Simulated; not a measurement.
Consider Al3Cu.

Input

```
crystal:
  lattice:
    - [2.76263579, -3.90695701, 0.0]
    - [2.76263579, 3.90695701, 0.0]
    - [0.0, 0.0, 2.76263579]
  atoms:
    - { symbol: Al, position: [0.0, 0.5, 0.0] }
    - { symbol: Al, position: [0.5, 0.0, 0.0] }
    - { symbol: Al, position: [0.5, 0.5, 0.5] }
    - { symbol: Cu, position: [0.0, 0.0, 0.5] }
basis:
  ecutwfc: 420
kpoints:
  mp_grid: { grid: [10, 10, 16] }
hamiltonian:
  xc: pbe
scf:
  occupations: { method: gaussian, width: 0.1 }
output:
  forces: true
  stress: true
  eigenvalues: true
  write_density: true
  write_potential: true
  elf: true
  volumetric_format: npy
relax:
  adjacent_minimum: "off"
  f_tol: 0.01
  max_steps: 80
  cell: { stress_tol: 0.05 }
```

Launched as:

```sh
dft run input.yaml --threads 1 --pin off --max-ram 2560MiB --backend cpu --events-out ev --progress --plain --runs-dir out
```

Below, planes, directions and counts refer to the conventional cell (a = 5.49 Å, b = 7.79 Å, c = 2.83 Å, α = 90.00°, β = 90.00°, γ = 90.00°).

The fields are those of the relaxed geometry.

Space group Cmmm; a structure generated by program, which may or may not match a known phase; computed without spin polarisation.

Theory: DFT PBE, scalar-relativistic, plane waves, PAW.

Question: Predict the valence pseudo-density and electron localisation function between the atoms.

Answer: Al–Cu (2.77 Å): ρ is about 0.21 e/Å³ halfway; the ELF is about 0.40 at the midpoint.
Cu–Cu (2.83 Å): ρ is about 0.16 e/Å³ halfway; the ELF is about 0.25 at the midpoint: no localised pair shows between them.
Al–Al (2.83 Å): ρ at the midpoint is about 0.2 e/Å³; the ELF peaks at about 0.65 between the atoms.

Question: Does the calculation give a band gap?

Answer: It has no gap at the Fermi level at this level of theory.

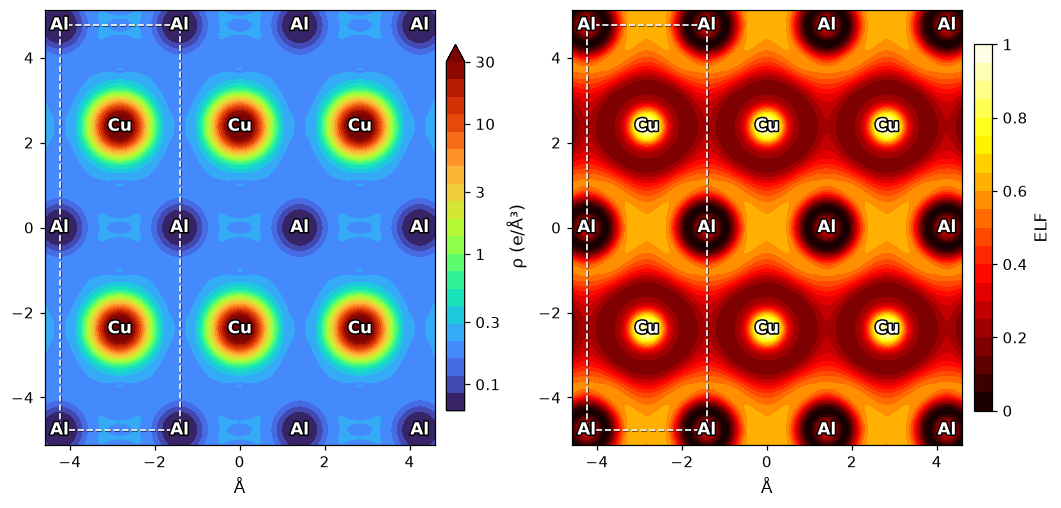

Computed valence pseudo-density and electron localisation function on the (11̄0) plane of the conventional cell, in this order. 

The density is the valence pseudo-density of a PAW calculation; it isn't the true density close to the nuclei.

Time and hardware: the PBE cell relaxation behind this (4 atoms in its input) took 68 s of wall time on one thread of Intel Xeon Platinum 8488C (Sapphire Rapids), with a peak memory of 0.61 GiB. The host was shared, and the program was a development build.
